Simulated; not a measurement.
**Run report: ScAlN2, GW calculation**

ScAlN2 (4 atoms in the cell), computed with G0W0 on PBE, plane waves, PAW, no spin polarisation.

The structure was built on a prototype by a generator; it need not be a known phase. The geometry comes from this level: r2SCAN. It belongs to a series of runs on one base structure; here: bands and screening cutoff.

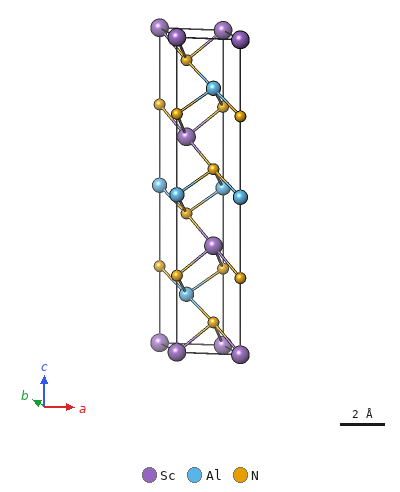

Fig. 1: The structure (ball-and-stick view of the cell 3 times as large as that of the calculation, set on its symmetry axes, seen slightly off an axis). Near neighbours in the crystal (not all of them lie inside the picture): Sc has 6 N at 2.20 Å; Al has 6 N at 2.09 Å; N has 3 Al at 2.09 Å and 3 Sc at 2.20 Å.

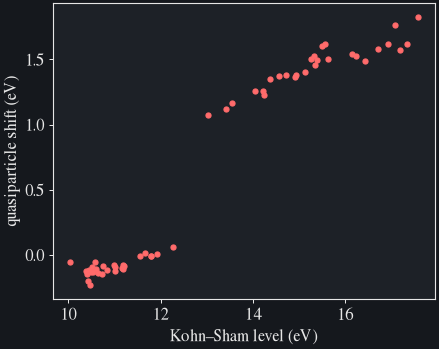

Fig. 2: Quasiparticle corrections (linearised) against the Kohn–Sham levels, for the bands and k-points computed. On this mesh the gap goes from 0.76 to 1.76 eV.

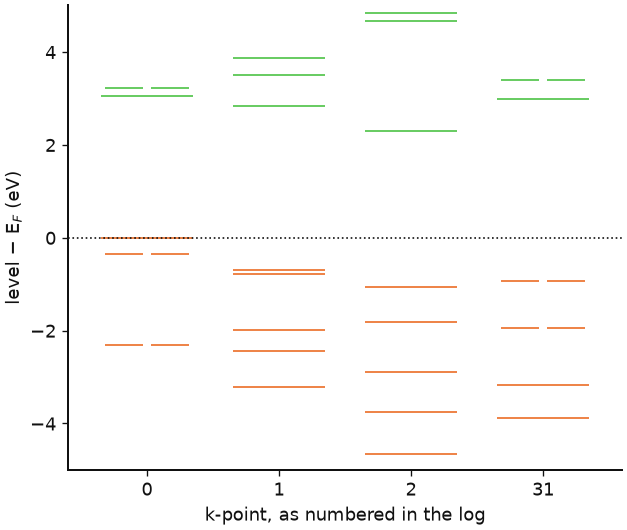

Fig. 3: Kohn–Sham levels near the Fermi level (dotted) at the few k-points that the log prints; levels within 0.02 eV of each other stand side by side. Among these points the highest filled and lowest empty levels are 2.30 eV apart; the gap on the full mesh, 0.76 eV, has an edge at a point that isn't printed.

The input that produced these results follows, with the program's output.

**Input**
```yaml
crystal:
  lattice:
    - [1.5184655395, 0.876686488, 4.9153868006]
    - [-1.5184655395, 0.876686488, 4.9153868006]
    - [0.0, -1.753372976, 4.9153868006]
  atoms:
    - { symbol: Sc, position: [1.0, 0.0, 0.0] }
    - { symbol: Al, position: [0.5, 0.5, 0.5] }
    - { symbol: "N", position: [0.2433103317, 0.2433103317, 0.2433103317] }
    - { symbol: "N", position: [0.7566896683, 0.7566896683, 0.7566896683] }
kpoints:
  mp_grid: { grid: [6, 6, 6] }
hamiltonian:
  xc: pbe
scf:
  occupations: { method: fixed }
gw:
  n_empty_bands: 63
  ecut_chi: 80
  qp_bands: [v2, c2]
  qp_kpoints: band_edges
  screening: { model: contour_deformation }
```

Launch command:
```bash
dft run input.yaml --threads 2 --pin off --max-ram 3686MiB --backend cpu --events-out ev --progress --plain --runs-dir out
```

**Log**
```
Engine: dft, x86_64-unknown-linux-gnu
Pseudopotentials: kind: paw
Pseudopotential: Sc, paw, valence charge 11, recommended cutoff 420 eV (normal), Sc.paw
Pseudopotential: Al, paw, valence charge 3, recommended cutoff 420 eV (normal), Al.paw
Pseudopotential: N, paw, valence charge 5, recommended cutoff 420 eV (normal), N.paw
Functional definition: PBE
  parameter kappa = 0.804
  parameter beta = 0.06672455060314922
  exchange = pbe_x(kappa = kappa, mu = beta*pi^2/3)
  correlation = pbe_c(beta = beta)
Crystal: 4 atoms, lattice volume = 39.261 Å³
Basis set: ecut = 420 eV, 773 PW (Γ)
Bands: 16, of which v1, the nominal top of the filled ones, is band 12 counted from 1 (11 counted from 0)
Symmetry: 12 space group operations
Space group: R-3m (ITA 166), of the structure as read, at distance tolerance 3.4e-5 Å
k-points: 32 of 216
Non-local potential: Sc, projectors of the file, l = 0: 3, l = 1: 2, l = 2: 3, l = 3: 1
Non-local potential: Al, projectors of the file, l = 0: 2, l = 1: 2, l = 2: 1
Non-local potential: N, projectors of the file, l = 0: 2, l = 1: 2, l = 2: 1
PAW form: soft (Blöchl's): semilocal exchange-correlation on the pseudo side does not see the compensation charge
PAW one-centre angular grid: Sc, 590 points (default); XC on 64 Gauss nodes
PAW one-centre angular grid: Al, 110 points (default); XC on 64 Gauss nodes
PAW one-centre angular grid: N, 110 points (default); XC on 64 Gauss nodes
Initial density: superposition of atomic densities (neutral atoms: chi_scale 0, normalization atom), corrected by the library's trained network
Initial wavefunctions: pseudopotential atomic-orbital guess
Functional: x = pbe(κ = 0.804, μ = 0.2195149727645171), c = pbe(β = 0.06672455060314922)
SCF iter   1: F=—  HF=-3447.181918 eV  |F-HF|=—  |Δ(HF+E_count)|=         —  Δρ=1.96e-3  dr2=1.80e-3  ethr=1.77e-3  ⟨swp⟩=4.0  Hψ=2303  notcnv=0  defer=29
preconditioner: auto → none  [insulator: Δε(μ)=0.769 eV  Ē_g=15.838 eV  n_scr=8 (ndim 8)  ℏωp=27.8 eV  f_vac=0.000  ε∞_Penn≈4.1]
SCF iter   2: F=—  HF=-3447.181591 eV  |F-HF|=—  |Δ(HF+E_count)|=   3.27e-4  Δρ=1.58e-3  dr2=1.49e-3  ethr=7.50e-6  ⟨swp⟩=2.6  Hψ=1116  notcnv=0  defer=60
SCF iter   3: F=—  HF=-3447.181325 eV  |F-HF|=—  |Δ(HF+E_count)|=   2.66e-4  Δρ=6.63e-4  dr2=1.37e-4  ethr=6.20e-6  ⟨swp⟩=2.0  Hψ=746  notcnv=0  defer=60
SCF iter   4: F=—  HF=-3447.181352 eV  |F-HF|=—  |Δ(HF+E_count)|=   2.68e-5  Δρ=1.61e-4  dr2=6.07e-6  ethr=5.73e-7  ⟨swp⟩=2.8  Hψ=787  notcnv=0  defer=4
SCF iter   5: F=—  HF=-3447.181356 eV  |F-HF|=—  |Δ(HF+E_count)|=   4.24e-6  Δρ=4.85e-5  dr2=3.46e-7  ethr=2.53e-8  ⟨swp⟩=2.1  Hψ=715  notcnv=0
SCF iter   6: F=-3447.181357 eV  HF=-3447.181357 eV  |F-HF|=7.93e-10  |Δ(HF+E_count)|=   5.14e-7  Δρ=6.96e-6  dr2=1.30e-8  ethr=4.17e-10  ⟨swp⟩=3.4  Hψ=1692  notcnv=0
SCF 1 converged in 6 iterations: F = -3447.181357 eV  dr2 = 1.30e-8
  greatest PAW one-centre occupation: 0.998 electrons in one spin orbital (limit 2), on the Sc atom at site 0 (counted from 0), in its partial waves of l = 0
NSCF: frozen V_eff on 32 k-points
G₀W₀ screening: q 1/32
G₀W₀ screening: q 2/32 (q-point 6)
G₀W₀ screening: q 3/32 (q-point 7)
G₀W₀ screening: q 4/32 (q-point 8)
G₀W₀ screening: q 5/32 (q-point 11)
G₀W₀ screening: q 6/32 (q-point 20)
G₀W₀ screening: q 7/32 (q-point 21)
G₀W₀ screening: q 8/32 (q-point 22)
G₀W₀ screening: q 9/32 (q-point 24)
G₀W₀ screening: q 10/32 (q-point 2)
G₀W₀ screening: q 11/32 (q-point 3)
G₀W₀ screening: q 12/32 (q-point 5)
G₀W₀ screening: q 13/32 (q-point 9)
G₀W₀ screening: q 14/32 (q-point 10)
G₀W₀ screening: q 15/32 (q-point 12)
G₀W₀ screening: q 16/32 (q-point 15)
G₀W₀ screening: q 17/32 (q-point 16)
G₀W₀ screening: q 18/32 (q-point 17)
G₀W₀ screening: q 19/32 (q-point 18)
G₀W₀ screening: q 20/32 (q-point 19)
G₀W₀ screening: q 21/32 (q-point 23)
G₀W₀ screening: q 22/32 (q-point 25)
G₀W₀ screening: q 23/32 (q-point 26)
G₀W₀ screening: q 24/32 (q-point 28)
G₀W₀ screening: q 25/32 (q-point 29)
G₀W₀ screening: q 26/32 (q-point 30)
G₀W₀ screening: q 27/32 (q-point 31)
G₀W₀ screening: q 28/32 (q-point 4)
G₀W₀ screening: q 29/32 (q-point 13)
G₀W₀ screening: q 30/32 (q-point 14)
G₀W₀ screening: q 31/32 (q-point 27)
G₀W₀ screening: q 32/32
G₀W₀ self-energy: k 1/14
G₀W₀ self-energy: k 2/14
G₀W₀ self-energy: k 3/14
G₀W₀ self-energy: k 4/14
G₀W₀ self-energy: k 5/14
G₀W₀ self-energy: k 6/14
G₀W₀ self-energy: k 7/14
G₀W₀ self-energy: k 8/14
G₀W₀ self-energy: k 9/14
G₀W₀ self-energy: k 10/14
G₀W₀ self-energy: k 11/14
G₀W₀ self-energy: k 12/14
G₀W₀ self-energy: k 13/14
G₀W₀ self-energy: k 14/14
NSCF: frozen V_eff on 1 k-points
NSCF: frozen V_eff on 1 k-points
NSCF: frozen V_eff on 1 k-points
SCF converged after 6 iterations
Free energy (F): -3447.181357 eV
Harris-Foulkes:  -3447.181357 eV  (|F-HF|=7.93e-10)
Internal energy: -3447.181357 eV  (E = F + TS)
E sigma→0 (E₀):  -3447.181357 eV
Fermi energy:    12.267499 eV
--- Per-component energies (eV) ---
  E_band       = -57.870616
  E_kinetic    = 557.386646
  E_local      = -1110.014443  (includes V_loc(G=0)·N_el)
  E_nonlocal   = 179.252992
  E_hartree    = 395.254238
  E_xc         = -270.010362
  E_vxc        = -318.756321  (∫ρ·V_xc dr)
  E_paw        = -1676.280495  (= ΣΔE_a)
  E_vpaw       = -156.247138  (= ΣTr[D̂ρ^β])
  E_aug_tail   = 0.000194  (compensation charges beyond the density's cutoff)
  E_ewald      = -1522.770126
  E_smearing   = -0.000000  (= −TS)
  E_closure    = 0.000000  (closes the sum)
  Σ components = -3447.181357   (vs F -3447.181357, Δ=0.00e0)
--- Band table (eV; the first three rows and the last of 32) ---
  k-point 0: bands = ["-36.0763", "-14.9080", "-14.4206", "-14.4206", "-3.6403", "-0.7336", "6.0049", "9.9499", "9.9499", "11.9232", "11.9232", "12.2675", "15.3207", "15.5014", "15.5014", "17.3385"]
  k-point 1: bands = ["-36.0494", "-14.8582", "-14.6178", "-14.4600", "-3.1862", "-0.7484", "6.5093", "9.0632", "9.8387", "10.2898", "11.4956", "11.5771", "15.0995", "15.7793", "16.1413", "17.4756"]
  k-point 2: bands = ["-35.9950", "-14.9940", "-14.7547", "-14.5380", "-2.1604", "-0.6834", "6.8429", "7.6197", "8.5142", "9.3823", "10.4542", "11.2140", "14.5721", "16.9378", "17.0971", "17.9212"]
  k-point 31: bands = ["-36.0761", "-14.9250", "-14.4208", "-14.4208", "-2.8586", "-1.8947", "8.3835", "9.0908", "10.3328", "10.3328", "11.3387", "11.3387", "15.2650", "15.6689", "15.6689", "17.7478"]
--- G₀W₀: contour deformation, 7 samples at zero and on the imaginary axis and 2 off it, 216 q-points, 63 empty bands' worth ---
  eigenvalues of the whole cell's RPA ε∞ on this k-mesh (on a slab, of 1 + 4πα/V) = 7.6782, 8.2674, 8.2674; static W/v taken at q = 0 is 0.121411
  gw.qp_kpoints: band_edges: 14 of 32 stored k-points solved, in 1 pass; an edge of the gap read off the rows below is read off those points alone
    valence top: of the k-points left out ik 1 came nearest to being solved in a further pass, in band 12 (counted from 1, as in the quasiparticle table): it holds the edge there only if its correction is more favourable than any solved in that band by at least 0.690 eV; those differ by 0.260 eV
    conduction bottom: of the k-points left out ik 22 came nearest to being solved in a further pass, in band 13 (counted from 1, as in the quasiparticle table): it holds the edge there only if its correction is more favourable than any solved in that band by at least 0.675 eV; those differ by 0.420 eV
    ik  band        ε_KS         Σx   Σc(E_QP)       V_xc       Z   E_QP_lin       E_QP  E_QP is
     0    11     11.9232   -21.2806     3.2081   -18.0787  0.7673    11.9294    11.9294  root
     0    12     12.2675   -21.3910     3.1265   -18.3233  0.7682    12.3263    12.3263  root
     0    13     15.3207   -10.7214    -6.0181   -18.2181  0.7548    16.8467    16.7994  root
     0    14     15.5014   -10.5359    -6.4247   -18.5109  0.7495    17.1078    17.0517  root
     2    11     10.4542   -20.6770     3.4294   -17.1342  0.7536    10.3407    10.3409  root
     2    12     11.2140   -21.0466     3.3493   -17.6154  0.7630    11.1320    11.1321  root
     2    13     14.5721   -10.6961    -5.4442   -17.4829  0.7643    15.9478    15.9147  root
     2    14     16.9378   -11.2055    -6.6770   -19.4353  0.7266    18.5526    18.4906  root
     3    11     10.4679   -21.0038     3.6936   -17.0782  0.7556    10.2350    10.2359  root
     3    12     11.1816   -21.1836     3.4577   -17.6160  0.7626    11.0715    11.0717  root
     3    13     14.3808   -10.8269    -5.3023   -17.4481  0.7657    15.7302    15.6997  root
     3    14     17.5796   -11.6857    -7.7923   -21.2241  0.6954    19.4052    19.3257  root
     4    11     11.5548   -20.9487     3.1522   -17.7895  0.7653    11.5478    11.5478  root
     4    12     11.6534   -21.1035     3.1995   -17.9197  0.7638    11.6692    11.6692  root
     4    13     15.2589   -10.8699    -5.8857   -18.2101  0.7547    16.7589    16.7134  root
     4    14     15.6253   -10.5839    -6.1006   -18.1384  0.7525    17.1260    17.0791  root
     9    11     10.5735   -20.9402     3.4671   -17.4210  0.7523    10.5215    10.5215  root
     9    12     10.7468   -20.8036     3.3708   -17.3452  0.7584    10.6590    10.6592  root
     9    13     14.2207   -10.4919    -5.0954   -16.8212  0.7718    15.4790    15.4547  root
     9    14     16.4247   -10.4497    -6.3856   -18.2747  0.7418    17.9138    17.8641  root
    12    11     10.0395   -20.9650     3.6001   -17.3133  0.7437     9.9878     9.9878  root
    12    12     10.4320   -20.9992     3.5952   -17.2033  0.7560    10.2307    10.2313  root
    12    13     13.0235    -9.1839    -4.8356   -15.0779  0.7902    14.0954    14.0819  root
    12    14     17.1875   -10.6445    -6.8798   -19.0382  0.7254    18.7558    18.7014  root
    13    11     11.7948   -21.1937     3.2232   -17.9633  0.7665    11.7876    11.7876  root
    13    12     11.7948   -21.1937     3.2232   -17.9633  0.7665    11.7876    11.7876  root
    13    13     15.4023   -11.0163    -5.7873   -18.2519  0.7533    16.8959    16.8506  root
    13    14     15.5552   -10.6179    -6.4633   -18.6434  0.7478    17.1754    17.1173  root
    15    11     10.6457   -20.6291     3.3470   -17.1462  0.7580    10.5095    10.5097  root
    15    12     11.0080   -21.0604     3.3954   -17.5726  0.7610    10.9155    10.9157  root
    15    13     14.0506   -10.0534    -5.2093   -16.4996  0.7752    15.3115    15.2876  root
    15    14     17.0781   -11.3700    -7.4013   -20.4580  0.7093    18.8428    18.7649  root
    19    11     10.3870   -20.5464     3.3517   -17.0729  0.7555    10.2650    10.2652  root
    19    12     11.1954   -21.0978     3.3876   -17.6307  0.7616    11.1159    11.1160  root
    19    13     14.9406   -10.2833    -5.6374   -17.2664  0.7652    16.3203    16.2864  root
    19    14     15.3561   -10.8042    -5.7946   -18.0089  0.7538    16.8093    16.7662  root
    23    11     10.5072   -20.8112     3.4072   -17.3110  0.7545    10.4141    10.4143  root
    23    12     11.0060   -21.2114     3.4970   -17.5922  0.7603    10.8836    10.8838  root
    23    13     14.2335   -10.0047    -5.1804   -16.3924  0.7755    15.4635    15.4409  root
    23    14     16.2299   -10.7015    -6.3311   -18.5067  0.7421    17.7581    17.7040  root
    25    11     10.3948   -20.9180     3.5582   -17.2152  0.7531    10.2500    10.2503  root
    25    12     10.5450   -20.9489     3.5076   -17.3132  0.7563    10.4166    10.4168  root
    25    13     13.4257    -9.8927    -4.7852   -15.7833  0.7834    14.5470    14.5310  root
    25    14     17.3458   -10.9604    -7.0366   -19.5603  0.7174    18.9669    18.9091  root
    27    11     10.8323   -20.7452     3.3454   -17.2872  0.7603    10.7195    10.7198  root
    27    12     10.9805   -20.6696     3.2285   -17.3623  0.7615    10.9016    10.9017  root
    27    13     14.7220   -10.1484    -5.6343   -17.1302  0.7667    16.1028    16.0696  root
    27    14     16.1509   -11.5879    -5.9711   -19.0508  0.7385    17.6958    17.6428  root
    28    11     10.6002   -21.0234     3.4779   -17.4373  0.7566    10.4919    10.4922  root
    28    12     10.7292   -20.9111     3.4306   -17.3349  0.7585    10.5833    10.5836  root
    28    13     13.5529    -9.3685    -5.0919   -15.6078  0.7844    14.7182    14.7002  root
    28    14     16.7213   -11.2252    -6.3917   -19.1417  0.7360    18.3010    18.2460  root
    30    11     10.4938   -20.3015     3.2108   -16.9574  0.7582    10.3602    10.3605  root
    30    12     11.1592   -21.2133     3.4820   -17.6293  0.7614    11.0571    11.0573  root
    30    13     14.9103   -10.2400    -5.6385   -17.2114  0.7650    16.2767    16.2431  root
    30    14     15.1247   -10.6173    -5.6054   -17.5862  0.7603    16.5253    16.4882  root
```

**Summary**

```csv
quantity,value
outcome,converged
space group (tolerance 0.01 Å),R-3m (166)
electrons treated,24
free energy,−3447.1814 eV
Fermi energy,12.267 eV
gap on the k-point mesh,0.76 eV
quasiparticle gap on the mesh,1.76 eV
hardware,"2 threads of Intel Xeon @ 2.50GHz (Skylake/Cascade Lake), 189 GiB of memory available, shared host"
wall time,3.7 min (CPU time 6.5 min)
peak memory,0.4 GiB
```

The GW levels are not extrapolated in basis or mesh.
